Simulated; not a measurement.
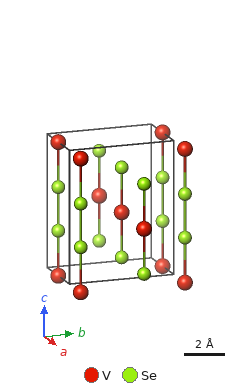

This is the input geometry for a relaxation of a crystal of VSe2 (a generated structure, set up in Immm) (coarse preliminary run). The picture is a ball-and-stick view of the conventional cell (2 times the calculation's cell), repeated 2 × 1 × 1 with one cell outlined, seen slightly off an axis. Lengths and directions refer to the drawn axes.

These are results of an electronic-structure code, DFT PBE, scalar-relativistic, plane waves, PAW, not measurements.

Input file:
```yaml
crystal:
  lattice:
    - [-1.71434888, 2.83112184, 3.54455766]
    - [1.71434888, -2.83112184, 3.54455766]
    - [1.71434888, 2.83112184, -3.54455766]
  atoms:
    - { symbol: V, position: [0.0, 0.5, 0.5], spin: 2.0 }
    - { symbol: Se, position: [0.66330369, 0.16330369, 0.5] }
    - { symbol: Se, position: [0.33669631, 0.83669631, 0.5] }
basis:
  ecutwfc: 420
kpoints:
  mp_grid: { grid: [6, 6, 6] }
hamiltonian:
  xc: pbe
scf:
  occupations: { method: gaussian, width: 0.1 }
  lower_state_search: "off"
output:
  forces: true
  stress: true
  eigenvalues: true
  populations: true
magnetization:
  spin_polarized: true
relax:
  adjacent_minimum: "off"
  f_tol: 0.04
  max_steps: 70
  cell: { stress_tol: 0.4 }
```

Command:
```bash
dft run input.yaml --threads 1 --pin off --max-ram 2560MiB --backend cpu --events-out ev --progress --plain --runs-dir out
```

> Predict the outcome.

The largest moves relative to the cell, 0.59 Å, are those of Se2 and Se3. Se3 goes along +c. V stays in place. Cell: a 3.429 → 3.042 Å (−11.3 %), b 5.662 → 3.042 Å (−46.3 %), c 7.089 → 13.049 Å (+84.1 %). Volume −12.3 %. Among the contacts that change: V1–V1 5.662 → 3.042 Å, Se2–Se2 5.662 → 3.042 Å, V1–Se2 2.387 → 4.988 Å, V1–Se2 (another image) 3.506 → 2.643 Å. New near contacts form: V1–Se2 (another periodic image) (3.51 → 2.64 Å), V1–Se3 (another periodic image) (3.51 → 2.64 Å). Near contacts open: Se2–Se3 (2.32 → 3.07 Å), V1–Se2 (2.39 → 4.99 Å), V1–Se3 (2.39 → 4.99 Å). The space group (tolerance 0.01 Å) goes from Immm (No. 71) to I4/mmm (No. 139). The energy falls by 1245 meV per atom in 26 accepted moves (32 points after the start). The largest force component goes from 1.7 to 0.0066 eV/Å. Pressure: 3.53 GPa at the start and 0.06 GPa at the end. The line search rejected the trial steps at points 9, 14, 27 of the run, counted from 0. The SCF was repeated 3 times at an unchanged geometry on a basis and grid sized afresh for the cell, which shifted the energy by 90.7 meV per atom at most. The run took 3.6 min on 1 thread of Intel(R) Xeon(R) 6975P-C (Granite Rapids), with other jobs on the host, peak memory 0.58 GiB.

History of the run:

```json
{"step": "0", "E − E(0), meV/atom": "0.00", "largest force component, eV/Å": "1.6875", "pressure, GPa": "3.53", "volume, Å³/atom": "22.938", "note": ""}
{"step": "1", "E − E(0), meV/atom": "-152.26", "largest force component, eV/Å": "0.9819", "pressure, GPa": "0.91", "volume, Å³/atom": "22.269", "note": ""}
{"step": "2", "E − E(0), meV/atom": "-310.15", "largest force component, eV/Å": "0.4487", "pressure, GPa": "-0.90", "volume, Å³/atom": "21.420", "note": ""}
{"step": "3", "E − E(0), meV/atom": "-443.40", "largest force component, eV/Å": "0.0351", "pressure, GPa": "-1.65", "volume, Å³/atom": "20.559", "note": ""}
{"step": "4", "E − E(0), meV/atom": "-545.12", "largest force component, eV/Å": "0.4992", "pressure, GPa": "-1.80", "volume, Å³/atom": "19.713", "note": ""}
{"step": "5", "E − E(0), meV/atom": "-649.14", "largest force component, eV/Å": "0.7135", "pressure, GPa": "-3.10", "volume, Å³/atom": "18.901", "note": ""}
{"step": "6", "E − E(0), meV/atom": "-756.92", "largest force component, eV/Å": "0.5204", "pressure, GPa": "-1.36", "volume, Å³/atom": "17.898", "note": ""}
{"step": "7", "E − E(0), meV/atom": "-830.72", "largest force component, eV/Å": "0.0163", "pressure, GPa": "2.95", "volume, Å³/atom": "16.999", "note": ""}
{"step": "8", "E − E(0), meV/atom": "-884.95", "largest force component, eV/Å": "0.5939", "pressure, GPa": "3.15", "volume, Å³/atom": "17.004", "note": ""}
{"step": "9", "E − E(0), meV/atom": "-872.85", "largest force component, eV/Å": "0.7769", "pressure, GPa": "5.33", "volume, Å³/atom": "16.236", "note": "rejected"}
{"step": "10", "E − E(0), meV/atom": "-903.58", "largest force component, eV/Å": "0.0508", "pressure, GPa": "0.35", "volume, Å³/atom": "17.261", "note": ""}
{"step": "11", "E − E(0), meV/atom": "-912.83", "largest force component, eV/Å": "0.0117", "pressure, GPa": "0.57", "volume, Å³/atom": "17.178", "note": ""}
{"step": "12", "E − E(0), meV/atom": "-920.50", "largest force component, eV/Å": "0.0435", "pressure, GPa": "-0.13", "volume, Å³/atom": "17.181", "note": ""}
{"step": "13", "E − E(0), meV/atom": "-934.12", "largest force component, eV/Å": "0.1444", "pressure, GPa": "0.57", "volume, Å³/atom": "16.798", "note": ""}
{"step": "15", "E − E(0), meV/atom": "-935.12", "largest force component, eV/Å": "0.0668", "pressure, GPa": "0.30", "volume, Å³/atom": "16.728", "note": ""}
{"step": "16", "E − E(0), meV/atom": "-935.32", "largest force component, eV/Å": "0.0002", "pressure, GPa": "0.09", "volume, Å³/atom": "16.750", "note": ""}
{"step": "17", "E − E(0), meV/atom": "-1026.01", "largest force component, eV/Å": "0.0107", "pressure, GPa": "5.45", "volume, Å³/atom": "16.750", "note": "same geometry, new basis"}
{"step": "18", "E − E(0), meV/atom": "-1068.81", "largest force component, eV/Å": "0.0323", "pressure, GPa": "4.99", "volume, Å³/atom": "16.798", "note": ""}
{"step": "19", "E − E(0), meV/atom": "-1116.29", "largest force component, eV/Å": "0.0437", "pressure, GPa": "3.53", "volume, Å³/atom": "17.069", "note": ""}
{"step": "20", "E − E(0), meV/atom": "-1152.64", "largest force component, eV/Å": "0.0137", "pressure, GPa": "4.99", "volume, Å³/atom": "16.981", "note": ""}
{"step": "22", "E − E(0), meV/atom": "-1200.27", "largest force component, eV/Å": "0.0644", "pressure, GPa": "1.53", "volume, Å³/atom": "17.871", "note": ""}
{"step": "23", "E − E(0), meV/atom": "-1209.43", "largest force component, eV/Å": "0.0550", "pressure, GPa": "0.38", "volume, Å³/atom": "18.212", "note": ""}
{"step": "24", "E − E(0), meV/atom": "-1210.26", "largest force component, eV/Å": "0.0177", "pressure, GPa": "0.02", "volume, Å³/atom": "18.378", "note": ""}
{"step": "25", "E − E(0), meV/atom": "-1225.02", "largest force component, eV/Å": "0.0207", "pressure, GPa": "1.21", "volume, Å³/atom": "18.378", "note": "same geometry, new basis"}
{"step": "26", "E − E(0), meV/atom": "-1233.97", "largest force component, eV/Å": "0.0219", "pressure, GPa": "0.62", "volume, Å³/atom": "18.873", "note": ""}
{"step": "27", "E − E(0), meV/atom": "-1228.61", "largest force component, eV/Å": "0.3800", "pressure, GPa": "1.42", "volume, Å³/atom": "18.729", "note": "rejected"}
{"step": "29", "E − E(0), meV/atom": "-1240.10", "largest force component, eV/Å": "0.0091", "pressure, GPa": "0.51", "volume, Å³/atom": "19.264", "note": ""}
{"step": "30", "E − E(0), meV/atom": "-1242.60", "largest force component, eV/Å": "0.0029", "pressure, GPa": "0.34", "volume, Å³/atom": "19.636", "note": ""}
{"step": "31", "E − E(0), meV/atom": "-1243.62", "largest force component, eV/Å": "0.0073", "pressure, GPa": "0.00", "volume, Å³/atom": "20.125", "note": ""}
{"step": "32", "E − E(0), meV/atom": "-1244.72", "largest force component, eV/Å": "0.0066", "pressure, GPa": "0.06", "volume, Å³/atom": "20.125", "note": "same geometry, new basis"}
```

The structure at the end:

```
V Se
1.0
    -1.52104    1.52095    6.52455
     1.52104   -1.52095    6.52455
     1.52104    1.52095   -6.52455
V Se
1 2
Cartesian
  1.5210 0.0000 0.0000
  0.0000 1.5209 1.5362
  1.5210 0.0000 4.9883
```

The end point in the same view:

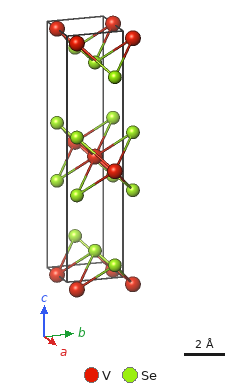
